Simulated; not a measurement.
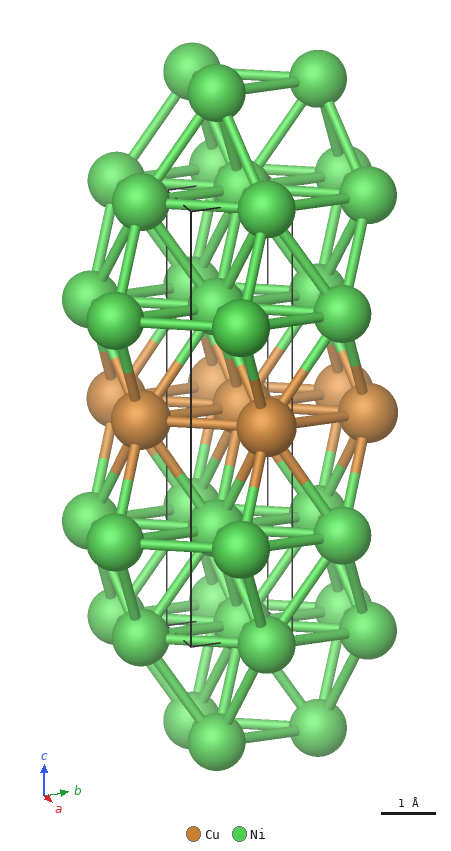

Shown here is a ball-and-stick view of the crystal, taken slightly off an axis. Lines trace the edges of the conventional unit cell. The bonded neighbours beyond the faces are included. Cell: a = 2.50 Å, b = 2.50 Å, c = 8.26 Å, α = 90.00°, β = 90.00°, γ = 120.00°.

Its origin is a structure type filled with these elements by a generator (whether the compound takes this form wasn't checked). Earlier steps of the study may have refined or changed the cell and positions. It was the input of a calculation with the program.

Q: Give a description of the structure.

A: The structure is one of CuNi₃. The symmetry is that of P-6m2 (No. 187), on a primitive hexagonal lattice. Atoms per cell: 4 (1 Cu, 3 Ni). Around each Cu lie six Cu and six Ni in an anticuboctahedral arrangement (about 2.5 Å to Cu, 2.5 Å to Ni). Ni takes two kinds of site: 1c with twelve Ni in an anticuboctahedral arrangement at about 2.5 Å; 2i with nine Ni and three Cu in an anticuboctahedral arrangement (about 2.5 Å to Ni, 2.5 Å to Cu). The bonds build a three-dimensional framework.

Computational set-up: unnamed code, DFT PBE, scalar-relativistic, plane waves, PAW, a kinetic-energy cutoff of 420 eV, a 24×24×6 mesh of k-points, Gaussian smearing of 0.1 eV, collinear spins.

Q: Which atoms carry magnetic moments in this run, and how do they order?

A: The state reached is ferromagnetic. Sizes: Ni 0.5 to 0.7 μB; net moment 1.6 μB in the run's cell of 4 atoms.

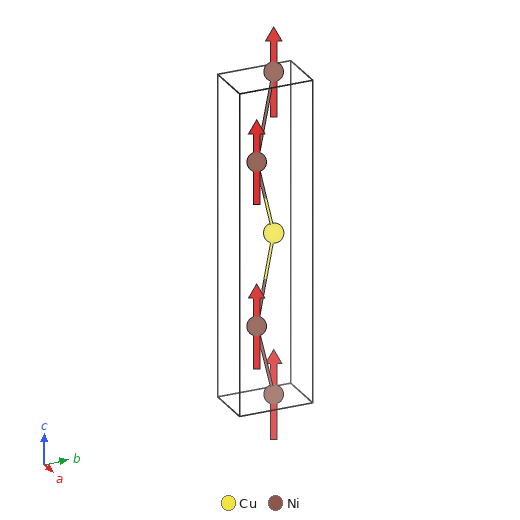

Site moments above 0.25 μB as arrows, small induced ones on non-metal atoms left out (red along the largest or up, blue against, purple across). The run's cell of 4 atoms is drawn.

Q: Classify it as metallic or gapped, with the value.

A: No gap: in this calculation bands cross the Fermi level.

Q: What are the atomic charges by Bader's partition?

A: Cu +0.03 e; Ni -0.02 to +0.01 e.

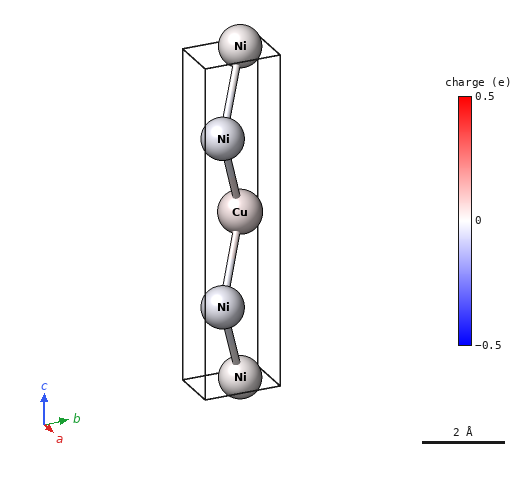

The atoms coloured by those charges. The run's cell of 4 atoms is drawn.

Q: Are forces and stress small enough to call this relaxed?

A: Yes. All forces vanish to within 0.01 eV/Å. The pressure is 0.0 GPa, close to zero.

Cost: the run behind this (4 atoms in its input, 2 SCF iterations) took 9 min of wall time on one thread of Arm Neoverse N1, with a peak memory of 0.94 GiB. Launch command: `dft run input.yaml --threads 1 --pin off --max-ram 2560MiB --backend cpu --events-out ev --progress --plain --runs-dir out`. The host was shared, so the time is rough. The program was a development build.
